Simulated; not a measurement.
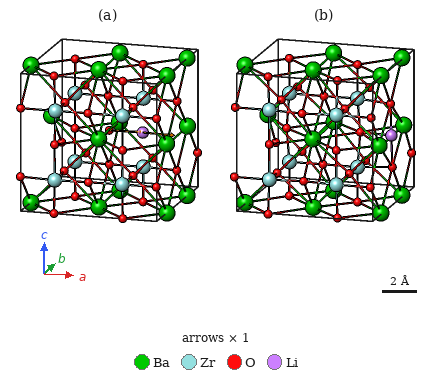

The structure of a defect cell of composition Ba₈Zr₈O₂₄Li before (left) and after (right) a relaxation, at one scale. The orange arrows give the displacements, at their true length.

The picture is a ball-and-stick view of the cell of the calculation (origin shifted), seen slightly off an axis.

The calculation used DFT, PBEsol, PAW, plane waves. Settings: plane-wave cutoff 420 eV; k-point mesh 1 × 1 × 1; mesh shifted by (0.25, 0.25, 0.25); collinear spin; atoms relaxed in a fixed cell; force threshold 0.03 eV/Å; at most 80 steps.

> What changed between the two?

Over 17 accepted moves (18 points after the start) the energy falls by 12.377 eV per cell of the calculation. Largest force component: 6.9 eV/Å at the start, 0.013 eV/Å at the end. The line search rejected the trial step at point 15 of the run, counted from 0. The largest move is that of an O atom, 2.09 Å roughly along +a. By element the largest moves are O 2.09 Å, Li 2.01 Å, Ba 0.38 Å, Zr 0.14 Å. The cell doesn't change. Near-neighbour distances that change, for instance: Li–O 4.194 → 1.974 Å, Ba–Li 2.893 → 4.667 Å, Li–Zr 4.696 → 2.955 Å, Ba–Li 2.958 → 4.694 Å. New near contacts form: Ba–O (4.61 → 3.26 Å), Ba–O (4.69 → 3.01 Å), Li–O (2.95 → 1.97 Å), Li–O (2.99 → 1.97 Å). Bond angles that change, for instance: Ba–O–Ba 177.4° → 87.1°, Ba–O–Li 88.0° → 143.7°, Ba–O–Li 94.0° → 129.2°. The program noted that the starting moments weren't kept.

Limits of the set-up: the periodic images lie only 8.4 Å apart, so the values are limited by the cell's size.

Run time: a run of the PBEsol relaxation behind this (41 atoms in its input) took 2 min (wall time) on 8 threads of Intel Xeon Platinum 8488C. The command was `dft run in.yaml --threads 8 --pin off --max-ram 13300MiB --runs-dir r --events-out ev --progress --plain`. The host was shared, so the time is rough. The program was a development build.
